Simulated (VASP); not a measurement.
**Energy of TaO2 along an even scaling of the cell**

System: TaO2 (R-3m, 3 atoms in the cell).
Method: Kohn-Sham DFT of a periodic cell, PBE, VASP PAW PBE potentials, recommended, no spin polarisation (VASP 6.6.1).

The 7 runs differ only in the geometry, by an even scaling of the cell at fixed fractional positions. The structure was built on a prototype by a generator; it need not be a known phase.

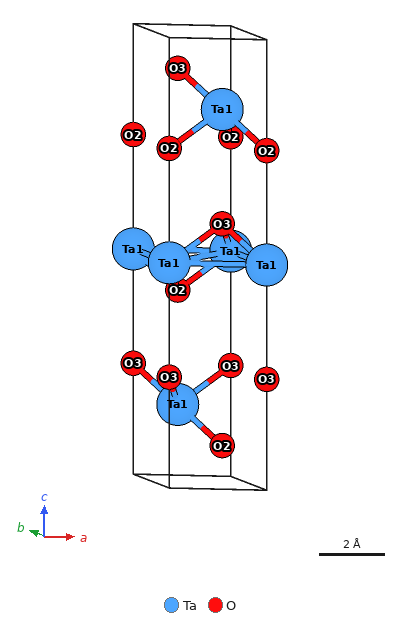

Figure 1. The structure of run 4 (ball-and-stick view of the cell 3 times as large as that of the calculation, set on its symmetry axes, seen slightly off an axis; atoms are numbered from 1 in the order of the input).

### INCAR of run 4
```
SYSTEM = TaO2
PREC = Accurate
ENCUT = 520
EDIFF = 1E-7
ISMEAR = -1
SIGMA = 0.05
LREAL = .FALSE.
LASPH = .TRUE.
NELM = 100
ALGO = Normal
ISIF = 2
LWAVE = .FALSE.
LCHARG = .FALSE.
GGA = PE
NBANDS = 18
```

### KPOINTS of run 4
```
regular mesh
0
G
  10 10 10
  0 0 0
```

### POSCAR of run 4
```
TaO2
1.0
    1.5180300000      0.8764300000      4.6784700000
   -1.5180300000      0.8764300000      4.6784700000
    0.0000000000     -1.7528700000      4.6784700000
Ta O
1 2
Direct
    0.5000000000      0.5000000000      0.5000000000
    0.7538900000      0.7538900000      0.7538900000
    0.2461100000      0.2461100000      0.2461100000
```

Command:
```bash
cat potpaw_PBE.64/Ta_pv/POTCAR potpaw_PBE.64/O/POTCAR > POTCAR
mpirun -np 1 vasp_std > vasp.out
```

Run 6 has the same physical settings and fractional positions; its lattice vectors (Å) are:
```
   1.538006    0.887963    4.740036
  -1.538006    0.887963    4.740036
   0.000000   -1.775937    4.740036
```

### Results, with one run withheld

| run | volume per atom (Å³) | free energy per atom, from the lowest run given (meV) | pressure (GPa) |
| --- | --- | --- | --- |
| 1 | 11.702 | 60.87 | 21.30 |
| 2 | 11.951 | 32.46 | 14.92 |
| 3 | 12.200 | 13.48 | 9.18 |
| 4 | 12.449 | 2.94 | 4.03 |
| 5 | 12.698 | 0.00 | −0.59 |
| 6 | 12.947 | ? | ? |
| 7 | 13.196 | 13.90 | −8.48 |

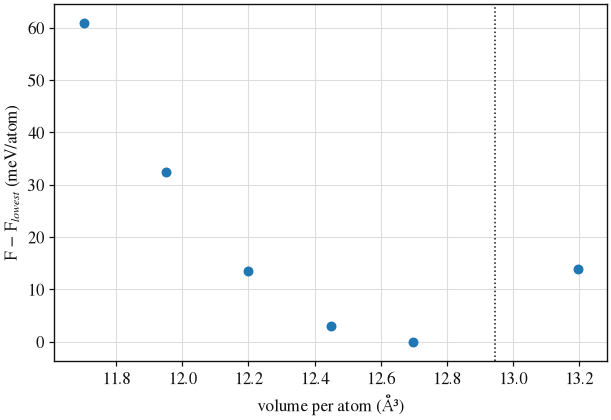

Figure 2. Free energy per atom of the runs given; the dotted line marks run 6.

Fit the runs given and predict run 6.

A cubic polynomial in V^(−2/3) (the Birch–Murnaghan form), fitted to the 6 runs given, misses them by under 0.01 meV per atom. With x = V^(−2/3) − 0.18716 Å⁻², it reads F = 6.1596 + 3844.5 x + 5.9966e+05 x² + 6.9547e+05 x³ (meV per atom). At run 6 it gives 3.88 meV per atom, and the run itself gives 3.88. The slope of the fit gives a pressure −dF/dV of −4.54 GPa there, and the run prints −4.75 GPa. The two needn't agree exactly: the fit is approximate, and the printed stress carries an error of its own. The fit has its minimum at 12.676 Å³ per atom, where V d²F/dV² gives 225 GPa. Cell shape and fractional positions are held, so this is the stiffness under even scaling; the relaxed bulk modulus wasn't computed and can be far lower in a crystal of layers, chains or molecules like this one.

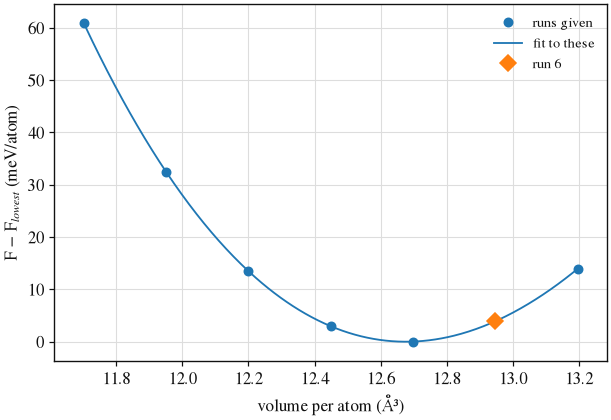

Figure 3. The fit and the withheld run.

### OSZICAR and lines of OUTCAR (run 6)
```
N       E                     dE             d eps       ncg     rms          rms(c)
DAV:   1     0.172045845014E+03    0.17205E+03   -0.13173E+04  4176   0.125E+03
DAV:   2    -0.255821497255E+02   -0.19763E+03   -0.19321E+03  5172   0.350E+02
DAV:   3    -0.335407779930E+02   -0.79586E+01   -0.78671E+01  4910   0.699E+01
DAV:   4    -0.336065166886E+02   -0.65739E-01   -0.65648E-01  5018   0.683E+00
DAV:   5    -0.336070007749E+02   -0.48409E-03   -0.48406E-03  4726   0.584E-01    0.250E+01
DAV:   6    -0.289371161537E+02    0.46699E+01   -0.23755E+01  4498   0.386E+01    0.100E+01
DAV:   7    -0.286712703196E+02    0.26585E+00   -0.20307E+00  4402   0.107E+01    0.776E+00
DAV:   8    -0.286320064632E+02    0.39264E-01   -0.43130E-01  4472   0.611E+00    0.244E+00
DAV:   9    -0.286129988219E+02    0.19008E-01   -0.40644E-02  4408   0.184E+00    0.339E-01
DAV:  10    -0.286119034528E+02    0.10954E-02   -0.83318E-03  4834   0.747E-01    0.982E-02
DAV:  11    -0.286117835065E+02    0.11995E-03   -0.96438E-04  4964   0.224E-01    0.253E-02
DAV:  12    -0.286117850938E+02   -0.15873E-05   -0.52732E-05  4956   0.650E-02    0.760E-03
DAV:  13    -0.286117884720E+02   -0.33782E-05   -0.98303E-06  4556   0.222E-02    0.568E-03
DAV:  14    -0.286117883163E+02    0.15570E-06   -0.16261E-06  5126   0.102E-02    0.128E-03
DAV:  15    -0.286117883374E+02   -0.21077E-07   -0.15644E-07  4130   0.337E-03
   1 F= -.28611788E+02 E0= -.28602229E+02  d E =-.191195E-01
[... from OUTCAR:]
  free energy    TOTEN  =       -28.61178834 eV
  energy without entropy =      -28.59266881  energy(sigma->0) =      -28.60222857
 E-fermi :   4.6273     XC(G=0): -10.8006     alpha+bet :-10.0230
  free  energy   TOTEN  =       -28.6117883374 eV
  energy  without entropy=      -28.5926688075  energy(sigma->0) =      -28.60222857
```

Notes: Spin–orbit coupling is left out, which matters for Ta. The cell holds an odd number of electrons but the run has no spin polarisation.

Wall times with 3 atoms in the input: PBE equation of state (6 runs), 87 s to 3.3 min each; PBE single point, 2.1 min. They ran on one MPI rank of Intel Xeon Platinum 8375C (Ice Lake). This isn't a like-for-like benchmark. The hosts were shared with other jobs, which can slow a run.
